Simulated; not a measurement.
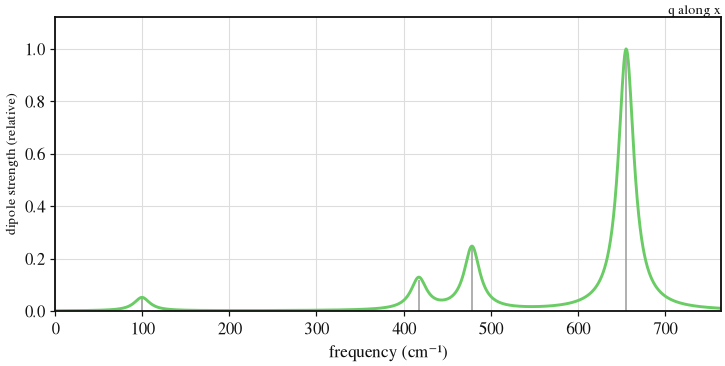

The figure shows the polar optical modes, transverse and longitudinal, approaching the zone centre along x for TiPbO₃, space group Pm-3m (No. 221) (cell built by us, not taken from a database). Lines are broadened by Lorentzians of 22 cm⁻¹ full width; the spectrum is scaled to its strongest line. Modes with imaginary frequency are left out of the spectrum.

The given structure:
```
Pb Ti O
1.0
     3.94090    0.00000    0.00000
     0.00000    3.94090    0.00000
     0.00000    0.00000    3.94090
Pb Ti O
1 1 3
Direct
  0.00000 0.00000 0.00000
  0.50000 0.50000 0.50000
  0.50000 0.50000 0.00000
  0.50000 0.00000 0.50000
  0.00000 0.50000 0.50000
```

How it was computed, with an electronic-structure code: optical phonons of an insulator on the approach to the zone centre along x, y and z with the field of polar modes, imaginary frequencies are negative; plane waves with PAW datasets. Level: PBE with D3(BJ), no spin polarisation.

- wave cutoff: 420 eV
- k mesh: 8×8×8
- occupations: fixed
- pressure: −0.1 GPa

**Which of the stronger lines are transverse and which longitudinal?**

The transverse (TO, twofold) lines lie at 99.7 and 478.5 and the longitudinal (LO) ones at 417.4 and 655.5 cm⁻¹, the same along x, y and z by the cubic symmetry.

Limits of the calculation: response not fully shown to be converged on the k mesh.

The computed values:

| at | frequency (cm⁻¹) | degeneracy | dipole strength ((D/Å)²/amu) |
| --- | --- | --- | --- |
| x | −165.3 | 2 | 169 |
| x | 94.1 | 1 | 0.03 |
| x | 99.7 | 2 | 4.43 |
| x | 232.6 | 3 | 0 |
| x | 417.4 | 1 | 10.4 |
| x | 478.5 | 2 | 20.9 |
| x | 655.5 | 1 | 86.9 |

The PBE+D3(BJ) phonon run behind this needed 59 s of wall time on 2 threads of Intel Xeon 6975P-C (Granite Rapids), with a peak memory of 1.4 GiB. Command: `dft run input.yaml --threads 2 --pin off --max-ram 7168MiB --backend cpu --events-out ev --progress --plain --runs-dir out`. The host was shared, and the program was a development build.
